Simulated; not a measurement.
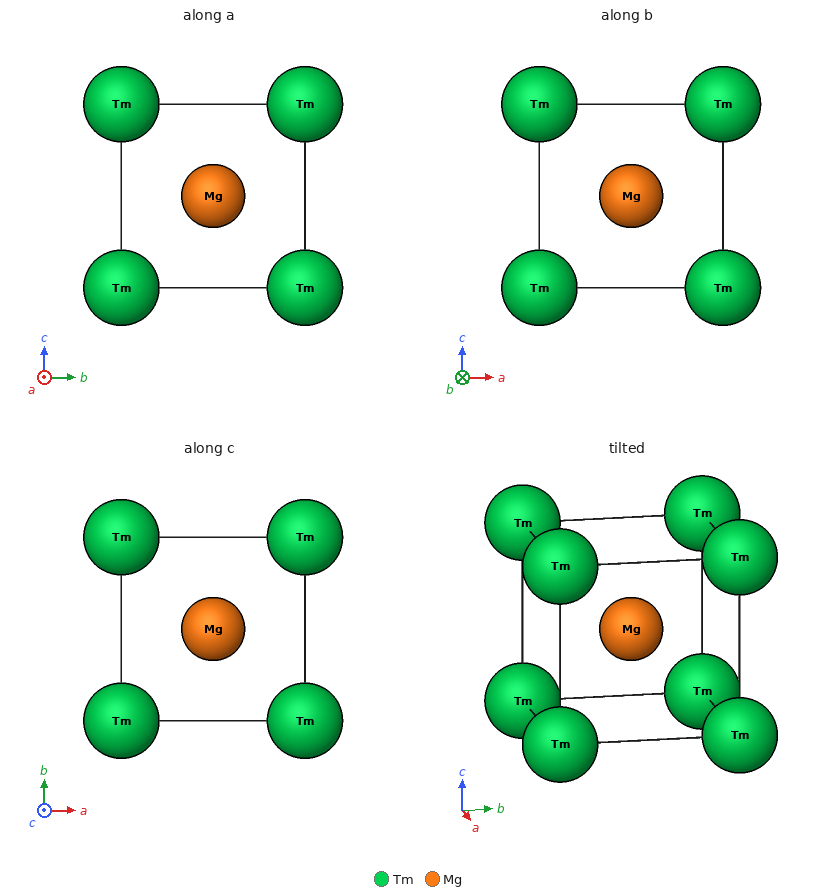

Spheres-only model, viewed along the a axis, along the b axis, along the c axis and slightly off an axis. The wireframe shows the conventional unit cell.

Lattice parameters: a = 3.744 Å, b = 3.744 Å, c = 3.744 Å, α = 90.00°, β = 90.00°, γ = 90.00°.

**Give the atomic positions as a table of Wyckoff sites.**

Space group Pm-3m (No. 221).
```json
{"atom": "Tm", "site": "1a", "x": "0.0000", "y": "0.0000", "z": "0.0000"}
{"atom": "Mg", "site": "1b", "x": "0.5000", "y": "0.5000", "z": "0.5000"}
```

It goes back to a structure type known for this compound. Earlier steps of the study, as a rule a relaxation of our own, may have changed the cell and positions, so they can lie some per cent off the listed ones. It went into a calculation with the program.

Cost: the PBEsol+U single point behind this (2 atoms in its input) took 2.7 s on 4 threads of Arm Neoverse V1, with a peak memory of 0.38 GiB. The host was shared with other jobs. The program was a development build.
